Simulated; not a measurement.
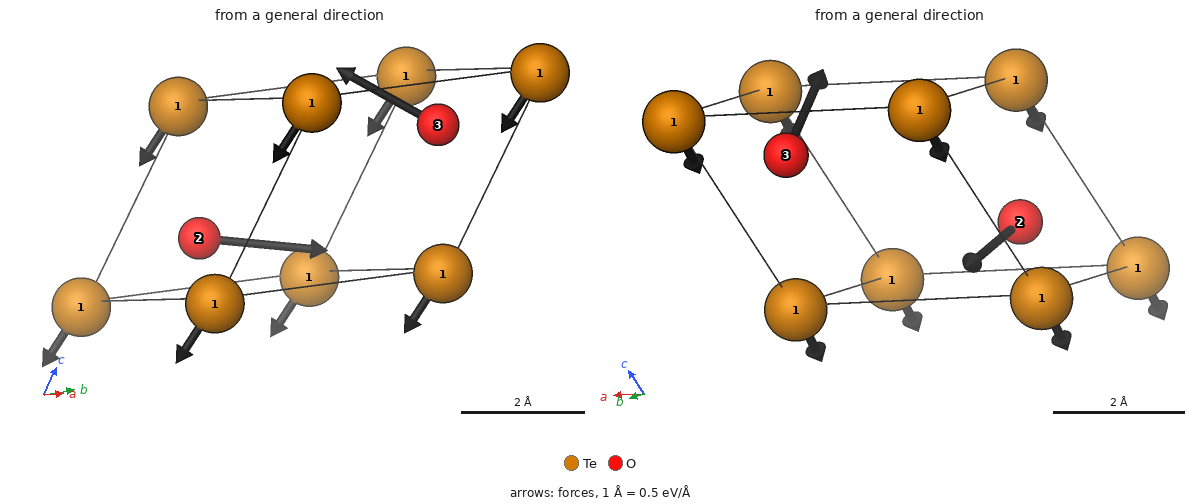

Drawn in the spheres-only manner and seen from two general directions. Lines trace the edges of the simulation cell. The arrows are the computed forces on the atoms.

System: TeO2. Run with an electronic-structure code, DFT PBE, scalar-relativistic, plane waves, PAW and these settings: a cutoff energy of 420 eV, a 10×10×10 mesh of k-points, Gaussian smearing of 0.05 eV, no spin polarisation.

Q: Would an optimiser stop at this geometry?

A: No. The atoms still feel forces of up to about 0.9 eV/Å, far above a usual threshold of 0.01 to 0.03 eV/Å.

Q: State the average force for each kind of atom.

A: Mean magnitudes: about Te 0.36 eV/Å, O 0.85 eV/Å.

Its origin is a structure type filled with these elements by a generator (whether the compound takes this form wasn't checked). The cell was then strained or its atoms displaced on purpose. A calculation with the program used it as input.

Cost: the PBE single point behind this (3 atoms in its input) took 19 s on 2 threads of Arm Neoverse V1, with a peak memory of 0.62 GiB. The host was shared with other jobs. The program was a development build.
